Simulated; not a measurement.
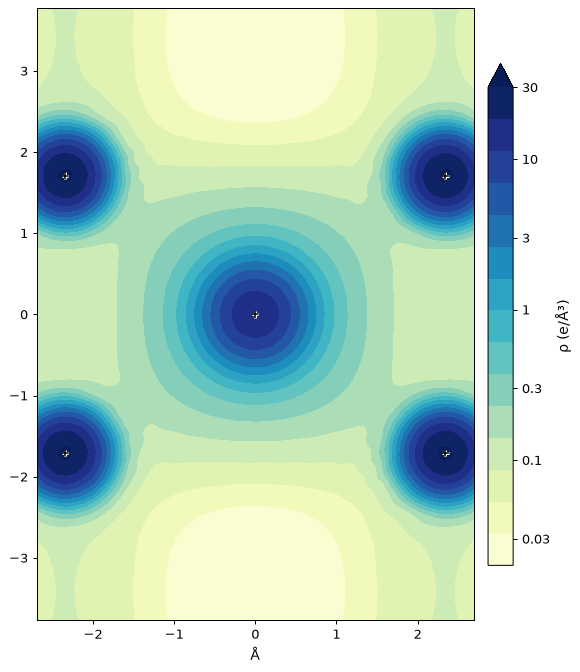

The valence charge density (pseudo) on a plane through atoms (crosses mark nuclei in the plane).

All numbers below come from DFT, r2SCAN with spin-orbit coupling, plane waves, PAW.

Candidates:
A. Mg2Sn, a = 4.68 Å, b = 4.68 Å, c = 6.84 Å, α = 90.00°, β = 90.00°, γ = 90.00°. Space group I4/mmm; started from the antifluorite prototype, which need not be the ambient phase; changed on purpose from its base cell (epitaxial xy strain -2.0%).
B. Mg2Ge, a = 4.41 Å, b = 4.41 Å, c = 6.41 Å, α = 90.00°, β = 90.00°, γ = 90.00°. Space group I4/mmm; started from the antifluorite prototype, which need not be the ambient phase; changed on purpose from its base cell (epitaxial xy strain -2.0%).

> Which system is this?

Candidate A: Mg2Sn on the (100) plane of the conventional cell, which holds Sn and Mg. Mg–Sn (2.90 Å): ρ at the midpoint is about 0.22 e/Å³. Mg–Mg (3.42 Å): ρ at the midpoint is about 0.09 e/Å³.

Run times: of two timed runs behind this (inputs of 3 atoms), the shorter took 7.7 s of wall time and the longer 51 s, on one NVIDIA H100 GPU, with 2 threads of AMD EPYC 7R13 (Zen 3). The hosts were shared, so the times are rough. The program was a development build.
